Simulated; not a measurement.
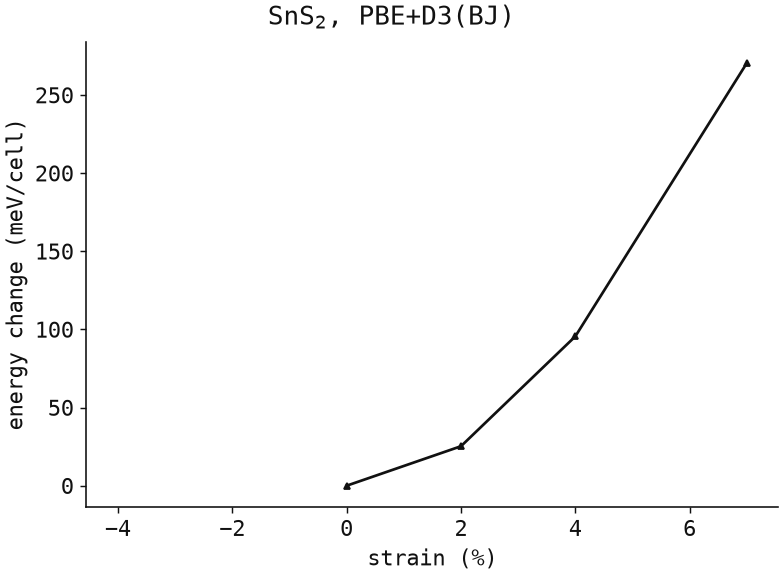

Plotted: energy change against strain for SnS₂ (a slab or sheet, periodic in two directions).

Structure:
```
CELL_PARAMETERS angstrom
3.66460 0.00000 0.00000
-1.83230 3.17360 0.00000
0.00000 0.00000 32.00000
ATOMIC_POSITIONS crystal
Sn 0.00000 0.00000 0.50000
S 0.33333 0.66667 0.54638
S 0.66667 0.33333 0.45362
```

Computed with an electronic-structure code: a free-standing sheet under strain in its plane, atoms relaxed at each strain, energy counts from the given unstrained cell, the sheet is isolated along c, plane waves with PAW datasets, Γ-centred k mesh. Level: PBE with D3(BJ), no spin polarisation.

- wave cutoff: 420 eV
- k mesh: 12×12×1
- occupations: Gaussian
- smearing width: 0.02 eV
- boundary: isolated
- strain kind: biaxial

The points at strain −4 % and −2 % are left out of the plot. What values does the calculation give there?

```json
{"strain (%)": "-4", "energy change (meV/cell)": "116"}
{"strain (%)": "-2", "energy change (meV/cell)": "27"}
```

Caveats: xc potential rough in thin density.

Wall times with 3 atoms in the input: PBE+D3(BJ) cell relaxation, 36 s; PBE+D3(BJ) relaxation (5 runs), 24 to 46 s each. They ran on one thread of Arm Neoverse V2. Each time covers all that its run computed. The hosts were shared, and the program was a development build.
